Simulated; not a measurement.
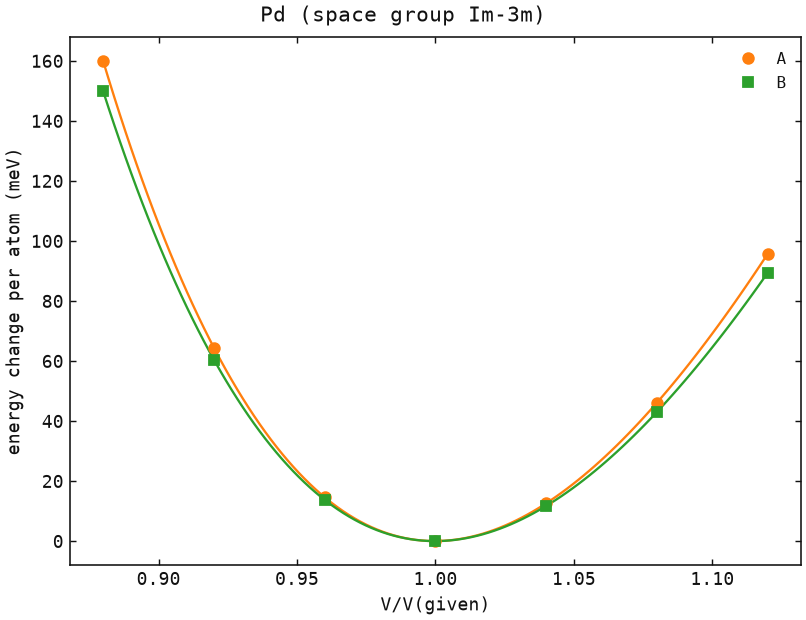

The figure shows the energy change per atom against V/V(given), with one curve for each functional, for Pd (space group Im-3m). The labels are replaced by letters. In alphabetical order the cases are: PBE; r2SCAN.

Calculation: plane-wave DFT, scalar-relativistic PAW made under PBE with cores redone for the functional, no dispersion; the given relaxed cell is scaled uniformly, energy at zero smearing counts from the unscaled cell, pressure at the given Fermi-Dirac smearing is positive in compression. All runs: spin-polarised.

```csv
setting,value
smearing width,0.05 eV
```

**Which letter stands for which functional?**

A: r2SCAN; B: PBE.

Limits of the calculation: search for a lower magnetic state is off.

Run times: 14 timed runs behind this took 4.3 to 49 s of wall time each (median 14 s), on one thread of Intel Xeon Platinum 8259CL (Skylake/Cascade Lake). The hosts were shared with other jobs. The program was a development build.
